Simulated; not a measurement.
Wannier-function calculation, with input and output: ZrO$_{2}$

- system: ZrO$_{2}$ (Fm-3m, 3 atoms in the cell)
- method: maximally localised Wannier functions of r2SCAN bands, plane waves, PAW, no spin polarisation

The structure was built on a prototype by a generator. The geometry comes from this level: r2SCAN. It belongs to a series of runs on one base structure; here: metal d and anion p, disentangled.

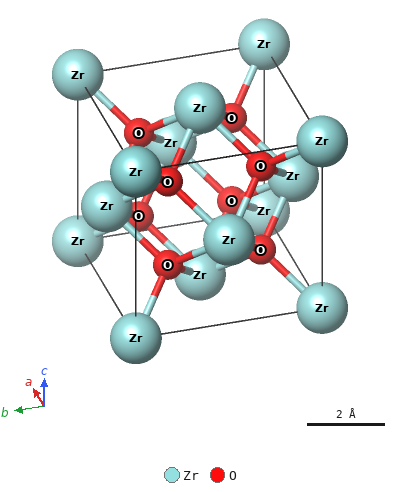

*The structure as given in the input (ball-and-stick view of the cell 4 times as large as that of the calculation, set on its symmetry axes, seen at an oblique angle).*

Near neighbours in the crystal (not all of them lie inside the picture): Zr has 8 O at 2.20 Å; O has 4 Zr at 2.20 Å.

The input
```yaml
crystal:
  lattice:
    - [0.0, 2.5447135875, 2.5447135875]
    - [2.5447135875, 0.0, 2.5447135875]
    - [2.5447135875, 2.5447135875, 0.0]
  atoms:
    - { symbol: Zr, position: [0.0, 0.0, 0.0] }
    - { symbol: O, position: [0.25, 0.25, 0.25] }
    - { symbol: O, position: [0.75, 0.75, 0.75] }
kpoints:
  mp_grid: { grid: [6, 6, 6] }
  band_path:
    path:
      - [[0.0, 0.0, 0.0], [0.5, 3.691807294892e-35, 0.5], [0.625, 0.25, 0.625]]
      - [[0.375, 0.375, 0.75], [0.0, 0.0, 0.0], [0.5, 0.5, 0.5], [0.5, 0.25, 0.75], [0.5, 3.691807294892e-35, 0.5]]
    npoints: 10
hamiltonian:
  xc: r2scan
scf:
  occupations: { method: fixed }
  n_extra_bands: 11
output:
  forces: false
  stress: false
  eigenvalues: true
  wannier:
    kmesh: [6, 6, 6]
    projections: [{ species: Zr, l: d }, { species: O, l: p }]
    minimise: true
    write_hr: true
    conv_tol: 1.0e-08
    max_iter: 3000
    disentanglement: { window: [1.84, 24.73], frozen_window: [5.84, 16.73] }
  write_density: true
  write_potential: true
  elf: true
  volumetric_format: npy
```

File wannier.win
```
! dft wannier90 interface
! projections by site (counted from 0) and shell: 0 4D, 1 2P, 2 2P
! states of the run's bands (counted from 1): 1-18
num_bands = 18
num_wann  = 11
num_iter  = 2000
conv_tol = 1e-8
conv_window = 5
dis_win_min = 1.84
dis_win_max = 24.73
dis_froz_min = 5.84
dis_froz_max = 16.73
dis_num_iter = 10000
guiding_centres = true
write_hr = true

begin unit_cell_cart
Ang
                      0.0             2.5447135875             2.5447135875
             2.5447135875                      0.0             2.5447135875
             2.5447135875             2.5447135875                      0.0
end unit_cell_cart

begin atoms_frac
Zr                       0.0                      0.0                      0.0
O                       0.25                     0.25                     0.25
O                       0.75                     0.75                     0.75
end atoms_frac

mp_grid = 6 6 6
```

Run as:
```bash
dft run input.yaml --threads 4 --pin off --max-ram 3686MiB --backend cpu --events-out ev --progress --plain --runs-dir out
```

Output
```
scf.n_extra_bands = 11 over 12 filled bands (N_el = 24.0): the run solves 23 bands
Engine: dft, aarch64-unknown-linux-gnu
Pseudopotentials: kind: paw
Pseudopotential: Zr, paw, valence charge 12, recommended cutoff 500 eV (meta_gga), Zr.paw
Pseudopotential: O, paw, valence charge 6, recommended cutoff 500 eV (meta_gga), O.paw
Functional definition: r2SCAN
  parameter k0 = 0.174
  parameter k1 = 0.065
  parameter a1 = 4.9479
  exchange = r2scan_x(k0 = k0, k1 = k1, a1 = a1)
  correlation = r2scan_c
Crystal: 3 atoms, lattice volume = 32.957 Å³
Basis set: ecut = 500 eV, 869 PW (Γ), exchange–correlation on 108×108×108 points (64 copies of the dense FFT grid, shifted against one another)
Bands: 23, of which v1, the nominal top of the filled ones, is band 12 counted from 1 (11 counted from 0)
Symmetry: 48 space group operations
Space group: Fm-3m (ITA 225), of the structure as read, at distance tolerance 3.2e-5 Å
k-points: 16 of 216
Non-local potential: Zr, projectors of the file, l = 0: 3, l = 1: 2, l = 2: 2, l = 3: 2
Non-local potential: O, projectors of the file, l = 0: 2, l = 1: 2, l = 2: 1
PAW form: soft (Blöchl's): semilocal exchange-correlation on the pseudo side does not see the compensation charge
PAW frozen core: Zr, regenerated for the run's functional (the file was generated under x = pbe(κ = 0.804, μ = 0.2195149727645171), c = pbe(β = 0.06672455060314922))
PAW frozen core: O, regenerated for the run's functional (the file was generated under x = pbe(κ = 0.804, μ = 0.2195149727645171), c = pbe(β = 0.06672455060314922))
PAW one-centre angular grid: Zr, 590 points (default); XC on 160 Gauss nodes
PAW one-centre angular grid: O, 302 points (default); XC on 160 Gauss nodes
Initial density: superposition of atomic densities (neutral atoms: chi_scale 0, normalization atom), corrected by the library's trained network
Initial wavefunctions: pseudopotential atomic-orbital guess
Functional: x = r2scan, c = r2scan; τ floored in thin density (d = 2e-4 eV/Å³)
SCF iter   1: F=—  HF=-5337.993861 eV  |F-HF|=—  |Δ(HF+E_count)|=         —  Δρ=1.63e-2  dr2=1.07e-1  dr2_τ=1.93e-1  ethr=1.77e-3  ⟨swp⟩=4.0  Hψ=1468  notcnv=0  defer=141
preconditioner: auto → none  [insulator: Δε(μ)=4.236 eV  Ē_g=24.744 eV  n_scr=14 (ndim 8)  ℏωp=30.3 eV  f_vac=0.025  ε∞_Penn≈2.5]
SCF iter   2: F=—  HF=-5338.065307 eV  |F-HF|=—  |Δ(HF+E_count)|=   7.14e-2  Δρ=1.20e-2  dr2=2.70e-2  dr2_τ=1.02e-2  ethr=4.48e-4  ⟨swp⟩=2.0  Hψ=650  notcnv=0  defer=144
SCF iter   3: F=—  HF=-5338.059078 eV  |F-HF|=—  |Δ(HF+E_count)|=   6.23e-3  Δρ=3.32e-3  dr2=1.64e-3  dr2_τ=2.21e-4  ethr=1.12e-4  ⟨swp⟩=2.2  Hψ=419  notcnv=0  defer=144
SCF iter   4: F=—  HF=-5338.059399 eV  |F-HF|=—  |Δ(HF+E_count)|=   3.22e-4  Δρ=8.26e-4  dr2=9.11e-5  dr2_τ=2.15e-5  ethr=6.84e-6  ⟨swp⟩=3.1  Hψ=497  notcnv=0  defer=144
SCF iter   5: F=—  HF=-5338.059403 eV  |F-HF|=—  |Δ(HF+E_count)|=   3.84e-6  Δρ=9.36e-5  dr2=7.00e-7  dr2_τ=2.29e-7  ethr=3.80e-7  ⟨swp⟩=2.3  Hψ=396  notcnv=0  defer=84
SCF iter   6: F=-5338.059404 eV  HF=-5338.059404 eV  |F-HF|=4.72e-9  |Δ(HF+E_count)|=   1.17e-6  Δρ=1.18e-5  dr2=1.65e-8  dr2_τ=5.30e-9  ethr=4.17e-10  ⟨swp⟩=9.0  Hψ=1812  notcnv=0
SCF 1 converged in 6 iterations: F = -5338.059404 eV  dr2 = 1.65e-8
  greatest PAW one-centre occupation: 0.990 electrons in one spin orbital (limit 2), on the Zr atom at site 0 (counted from 0), in its partial waves of l = 1
```

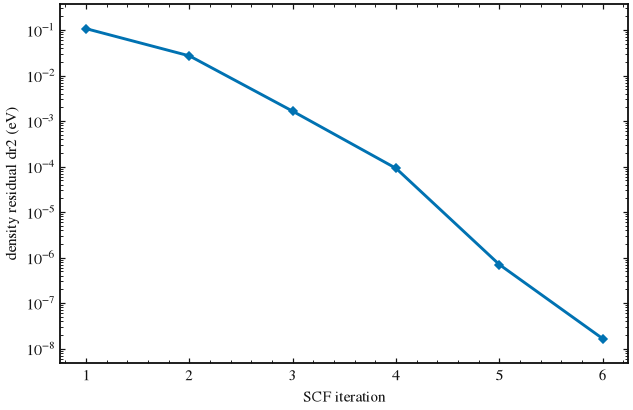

*Convergence of the self-consistent field: density residual dr2 against the SCF iteration.*

The residual falls at every step.

```
NSCF: frozen V_eff on 62 k-points
NSCF: frozen V_eff on 19 k-points
the Wannier pass solved 19 of the 216 points of its mesh, and has the states at the others by symmetry: states obtained by the crystal's operations at points that were solved too leave a residual of 3.30e-13 eV (read by the count's bands and the next), within 4.17e-6 eV
SCF converged after 6 iterations
Free energy (F): -5338.059404 eV
Harris-Foulkes:  -5338.059404 eV  (|F-HF|=4.72e-9)
Internal energy: -5338.059404 eV  (E = F + TS)
E sigma→0 (E₀):  -5338.059404 eV
Fermi energy:    11.843516 eV
--- Per-component energies (eV) ---
  E_band       = -80.385667
  E_kinetic    = 689.417082
  E_local      = -1139.455120  (includes V_loc(G=0)·N_el)
  E_nonlocal   = 169.275758
  E_hartree    = 376.865578
  E_xc         = -305.738859
  E_vxc        = -426.447947  (∫ρ·V_xc dr)
  E_paw        = -3289.491390  (= ΣΔE_a)
  E_vpaw       = -152.707223  (= ΣTr[D̂ρ^β])
  E_aug_tail   = 0.001929  (compensation charges beyond the density's cutoff)
  E_vtau       = 25.796884  (kinetic-family band-sum trace: ∫τ·v_τ [+ j·A + Jᵃ·Aᵃ] dr)
  E_ewald      = -1838.705759
  E_core_change = -0.228623  (= ΣΔE_core)
  E_smearing   = -0.000000  (= −TS)
  E_closure    = -0.000000  (closes the sum)
  Σ components = -5338.059404   (vs F -5338.059404, Δ=0.00e0)
--- Band table (eV; the first three rows and the last of 16) ---
  k-point 0: bands = ["-37.7382", "-14.8273", "-14.8273", "-14.8273", "-7.3536", "-4.8242", "6.5263", "6.5263", "6.5263", "11.2945", "11.2945", "11.2945", "15.7298", "15.7298", "19.0320", "21.8126", "21.8126", "21.8126", "27.0829", "27.0829", "27.0829", "35.5176", "36.7593"]
  k-point 1: bands = ["-37.7260", "-15.0284", "-14.8453", "-14.8453", "-6.9789", "-5.0719", "6.7898", "6.7898", "7.2429", "10.6986", "10.8669", "10.8669", "16.1518", "16.1518", "19.5965", "21.1651", "21.4304", "21.4304", "26.5497", "27.9698", "27.9698", "35.5977", "35.5977"]
  k-point 2: bands = ["-37.7015", "-15.3896", "-14.8808", "-14.8808", "-6.4441", "-5.2842", "7.3265", "7.3265", "8.6220", "9.7577", "10.3093", "10.3093", "16.4605", "16.4605", "18.6665", "20.9575", "20.9575", "21.8946", "26.1006", "30.2783", "30.2783", "34.0628", "34.0628"]
  k-point 15: bands = ["-37.6729", "-15.4780", "-15.1694", "-15.0063", "-5.8065", "-5.3933", "6.4534", "7.8045", "9.0112", "9.8590", "10.4259", "11.6881", "16.5449", "17.0448", "18.4117", "19.0645", "19.7718", "24.9371", "27.6493", "29.2449", "29.5801", "31.1410", "32.4418"]
Wannier search: line search 1 of at most 3000: gauge-dependent spread (as the search counts it) 0.2611955 Å², largest recent change 3.6e-1 Å² and fall left 8.5e-5 Å² against conv_tol 1.0e-8 Å², 0 stops escaped
WARN: [file] 3900 periodic images of 3244 elements of H(R) lie 4.88e-4 to 1.95e-3 Å beyond their element's nearest image, near the 9.77e-4 Å window within which an element is shared among its images; whether they share it moves the interpolated H(k) by 4.5e-3 eV (Frobenius norm, root mean square over the Brillouin zone); at the model's own mesh points H(k) does not change
```

File v_z.tsv
```
# z_ang	v_es[eV]	v_tot[eV]
# format = dft-planar-average/11
# xc	r2scan
# density_cutoff_ev	2000
# datasets	Zr=:simpson_from_first_knot:soft:shift=0	O=:simpson_from_first_knot:soft:shift=0
# lattice	0.000000000	2.544713587	2.544713587
# lattice	2.544713587	0.000000000	2.544713587
# lattice	2.544713587	2.544713587	0.000000000
# sites	3
# site	40	0.000000000	0.000000000	0.000000000
# site	8	1.272356794	1.272356794	1.272356794
# site	8	3.817070381	3.817070381	3.817070381
0.000000	-1.054911e0	-1.562456e1
0.133288	-1.197753e0	-1.581948e1
0.266575	-1.271421e0	-1.591475e1
0.399863	-9.106099e-1	-1.545390e1
0.533151	-7.475943e-2	-1.435898e1
0.666439	1.185795e0	-1.258849e1
0.799726	2.803234e0	-1.029844e1
0.933014	4.669151e0	-7.683873e0
1.066302	6.620359e0	-5.043926e0
1.199589	8.572321e0	-2.592329e0
1.332877	1.044791e1	-2.075153e-1
1.466165	1.218519e1	2.075810e0
1.599453	1.369181e1	3.947937e0
1.732740	1.471101e1	5.142285e0
1.866028	1.471101e1	5.142285e0
1.999316	1.369181e1	3.947937e0
2.132604	1.218519e1	2.075810e0
2.265891	1.044791e1	-2.075153e-1
2.399179	8.572321e0	-2.592329e0
2.532467	6.620359e0	-5.043926e0
2.665754	4.669151e0	-7.683873e0
2.799042	2.803234e0	-1.029844e1
2.932330	1.185795e0	-1.258849e1
3.065618	-7.475943e-2	-1.435898e1
3.198905	-9.106099e-1	-1.545390e1
3.332193	-1.271421e0	-1.591475e1
3.465481	-1.197753e0	-1.581948e1
```

File wannier.spreads.toml
```
omega_i_ang2 = 10.497261496492467
omega_d_ang2 = 0.0017822490156612623
omega_od_ang2 = 0.24810423835977552
omega_total_ang2 = 10.747147983867903
least_projectability = 0.4669288700149727
b_vectors_match_mmn = true
n_iter = 65
converged = true
rejected_fitted_steps = 1
dis_converged = true
dis_n_iter = 39
dis_n_moved = 0
dis_level_miss = 0.00032090917655826717

[[wannier]]
r = [3.8180086122693258, 3.81756193599572, 3.816590381131777]
spread = 0.7250262702779651

[[wannier]]
r = [1.2732951883715127, 1.2718653741853923, 1.2718768988966467]
spread = 0.7250263917247004

[[wannier]]
r = [3.8165904808349063, 3.8175618502903363, 3.818008826316666]
spread = 0.7250264144328682

[[wannier]]
r = [1.2718768095462083, 1.2718652112061295, 1.273295165424072]
spread = 0.7250264422632648

[[wannier]]
r = [1.2718782341922505, 1.273280583941624, 1.2718780139293462]
spread = 0.7250286327635687

[[wannier]]
r = [3.8165918705663167, 3.8161465525487333, 3.816591768139453]
spread = 0.7250287488224032

[[wannier]]
r = [-0.0000011649699893660126, 0.00000006796970678649498, -0.0000012150134418114842]
spread = 1.1877756992565252

[[wannier]]
r = [-0.0000011724956887477173, -0.00000003055978308788941, -0.0000011805751443253748]
spread = 1.18778575987276

[[wannier]]
r = [0.000005006642551748501, -0.000000011144444105122048, 0.000005056063569369639]
spread = 1.3088838776940677

[[wannier]]
r = [0.000005011474555452655, -0.0000000008808111509872686, 0.00000500515432060765]
spread = 1.3091517106669

[[wannier]]
r = [0.00000327688393281378, -0.000000014635813951893129, 0.000003428234137352309]
spread = 1.4033880360932252

[[curvature_check]]
after_line_search = 8
omega_tilde_before_ang2 = 0.2609578266631842
krylov_steps = 79
lowest_ritz_value_ang2 = -0.010345596572198449
residual_ang2 = 1.5290818408273872e-20
settled = true
first_negative_step = 2
curvature_along_ang2 = -0.007451755992527791
angle_rad = 1.5707963267948966
omega_tilde_after_ang2 = 0.25305198907945176
outcome = "escaped"

[[curvature_check]]
after_line_search = 65
omega_tilde_before_ang2 = 0.24988648737543678
krylov_steps = 46
lowest_ritz_value_ang2 = 0.0002101848910445817
residual_ang2 = 1.45273669014762e-12
settled = true
outcome = "no-negative-curvature"
```

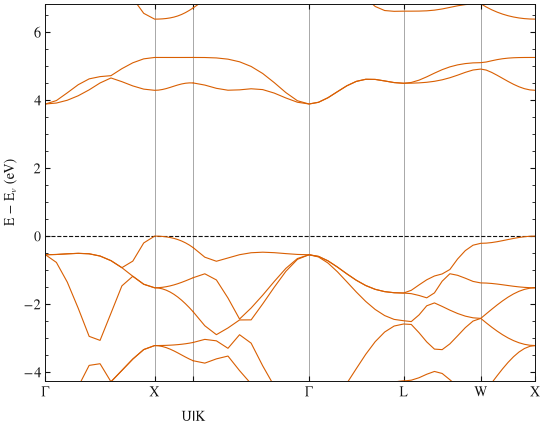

*Band structure along Γ–X–U|K–Γ–L–W–X, with energies from the valence-band top.*

There is a gap of 3.89 eV on this path, indirect, from X to Γ.

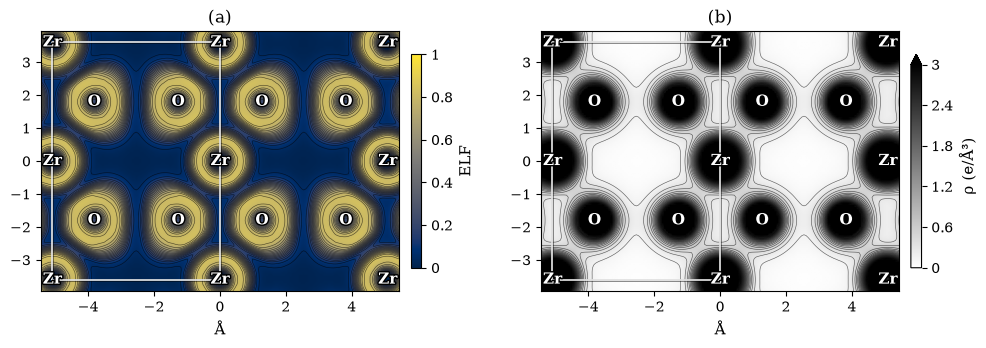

*(a) ELF; (b) valence charge density (pseudo) on the (101) plane of the conventional cell.*

The section cuts through Zr and O sites. Zr–O (2.20 Å): the density is about 0.52 e/Å³ at the midpoint; the ELF peaks at about 0.85 in the valence shell of O, 0.6 Å from its nucleus, and drops to about 0.20 between the two atoms. Away from the nuclei the density in this plane falls to 0.02 e/Å³ at its lowest. The strong features right at Zr lie inside the PAW spheres (semicore, d or f shells) and say nothing about bonding. Core electrons are frozen (PAW), so the fields are smoothed inside the atomic spheres.

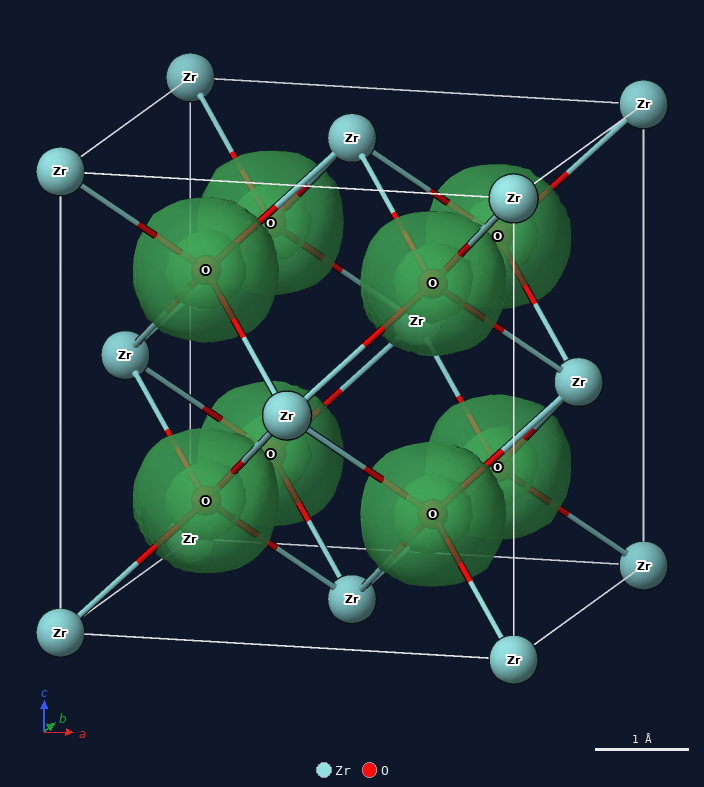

*Isosurface of the ELF at 0.75 (green), seen slightly off an axis. Core shells and regions of very low density are left out. Sticks mark near contacts. The outline is the cell set on symmetry axes.*

Values along the shortest contacts: Zr–O (2.20 Å): the ELF peaks at about 0.85 in the valence shell of O, 0.6 Å from its nucleus, and drops to about 0.20 between the two atoms.

Key numbers

| quantity | value |
| --- | --- |
| outcome | converged |
| space group (tolerance 0.01 Å) | Fm-3m (225) |
| electrons treated | 24 |
| free energy | −5338.0594 eV |
| total spread of the Wannier functions | 10.747 Å² |
| Fermi energy | 11.844 eV |
| gap on the k-point mesh | 3.89 eV |
| hardware | 4 threads of Arm Neoverse V1, 24 GiB of memory available, shared host |
| wall time | 2.9 s (CPU time 8.9 s) |
| peak memory | 0.4 GiB |
